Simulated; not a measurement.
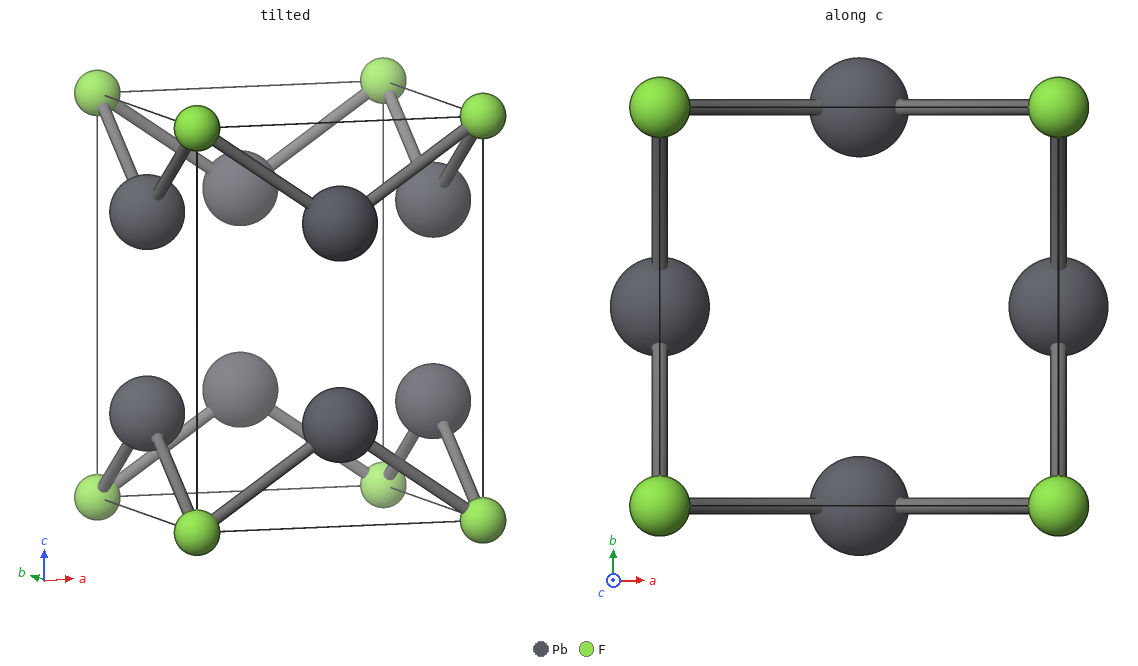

We look at a ball-and-stick model of the crystal slightly off an axis and along the c axis. The lines enclose the conventional unit cell; boundary atoms appear with their images. Cell: a = 4.78 Å, b = 4.78 Å, c = 6.42 Å, α = 90.00°, β = 90.00°, γ = 90.00°.

The initial geometry was a structure type filled with these elements by a generator (whether the compound takes this form wasn't checked). Earlier steps of the study may have refined or changed the cell and positions. It was the input of a calculation with the program.

### What can be read from this drawing?

The formula is Pb4F. It belongs to space group P4/mmm (No. 123) and has a primitive tetragonal lattice. In the cell are 4 Pb, 1 F, which makes 1 formula unit. Pb is linked to two F in a bent arrangement at about 2.9 Å. About every F there are eight Pb in a cubic arrangement at about 2.9 Å. Some metal-metal contacts may not be counted. The contacts within bonding distance build Pb4F layers parallel to (001).

Setup: DFT PBE, scalar-relativistic, plane waves, PAW; cutoff 420 eV, an 8×8×6 k-point grid, Gaussian smearing of 0.1 eV, no spin polarisation.

### What is the band gap, if any?

No gap: in this calculation bands cross the Fermi level.

### How are the electrons shared out in a Bader analysis?

Pb +0.21 e; F -0.82 e.

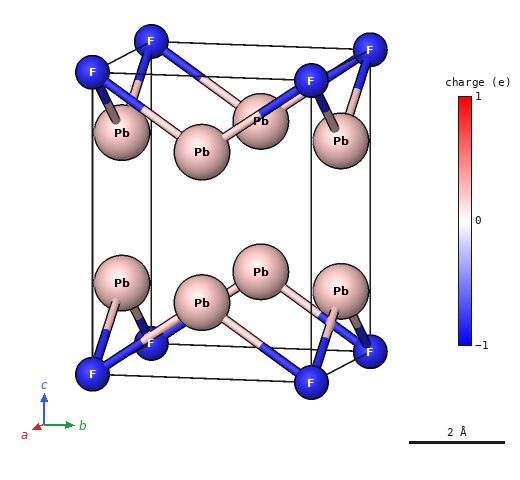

The atoms coloured by those charges. The run's cell of 5 atoms is drawn.

### Are forces and stress small enough to call this relaxed?

Yes. All forces vanish to within 0.01 eV/Å. The pressure is 0.0 GPa, close to zero.

Timing: the PBE single point behind this (5 atoms in its input) took 66 s (wall time) on one thread of Intel Xeon Platinum 8488C (Sapphire Rapids), with a peak memory of 0.77 GiB. The command was `dft run input.yaml --threads 1 --pin off --max-ram 2048MiB --backend cpu --events-out ev --progress --plain --runs-dir out`. The host was shared, so the time is rough. The program was a development build.
